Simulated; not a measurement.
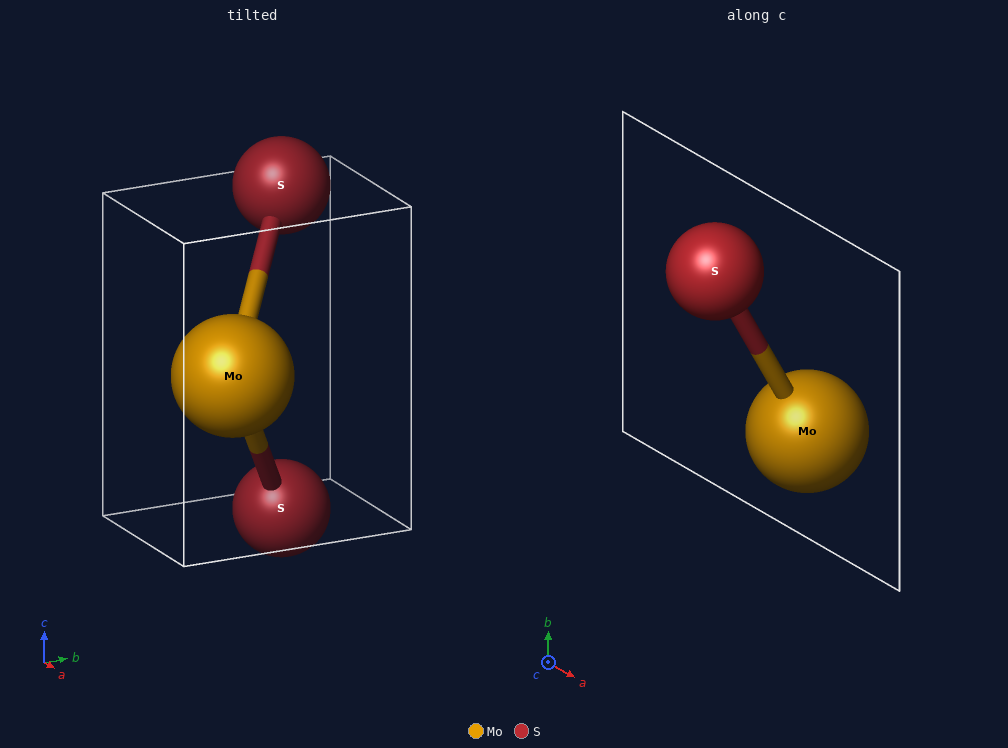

The figure gives a ball-and-stick picture of the atoms, viewed slightly off an axis and along the c axis. Atoms at the boundary of the conventional unit cell (the box) are drawn once for each face, edge or corner they touch. Cell: a = 3.21 Å, b = 3.21 Å, c = 3.28 Å, α = 90.00°, β = 90.00°, γ = 120.00°.

The model was built from a structure type filled with these elements by a generator (whether the compound takes this form wasn't checked). Earlier steps of the study, as a rule a relaxation of our own, may have changed the cell and positions, so they can lie some per cent off the listed ones. A calculation with the program used it as input.

Q: What can be read from this drawing?

A: It has the composition MoS. Its lattice is primitive hexagonal, its space group P-6m2 (No. 187). Among the common structure types it is tungsten carbide (WC) type. Content of the cell: 1 Mo, 1 S (Z = 1). The coordination shell of Mo holds six S in a trigonal prismatic arrangement at about 2.5 Å. The S atoms are each bonded to six Mo in a trigonal prismatic arrangement at about 2.5 Å. Some metal-metal contacts may not be counted. The bonds build a three-dimensional framework.

Level of theory: DFT PBE, scalar-relativistic, plane waves, PAW. Settings were a basis cut at 420 eV, k-grid 18×18×18, Gaussian smearing of 0.1 eV, no spin polarisation.

Q: Classify it as metallic or gapped, with the value.

A: No gap: in this calculation bands cross the Fermi level.

Q: What does a Bader analysis give?

A: Mo +0.95 e; S -0.95 e.

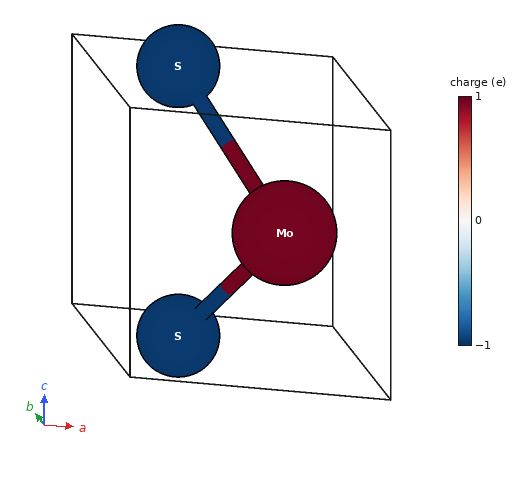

The atoms coloured by those charges. The run's cell of 2 atoms is drawn.

Q: Do the forces and the stress vanish for this geometry?

A: Yes. All forces vanish to within 0.01 eV/Å. The pressure is 0.0 GPa, close to zero.

The PBE single point behind this (2 atoms in its input) needed 96 s of wall time on one thread of Intel Xeon at 2.5 GHz (Skylake/Cascade Lake), with a peak memory of 0.49 GiB. Command: `dft run input.yaml --threads 1 --pin off --max-ram 2560MiB --backend cpu --events-out ev --progress --plain --runs-dir out`. The host was shared with other jobs. The program was a development build.
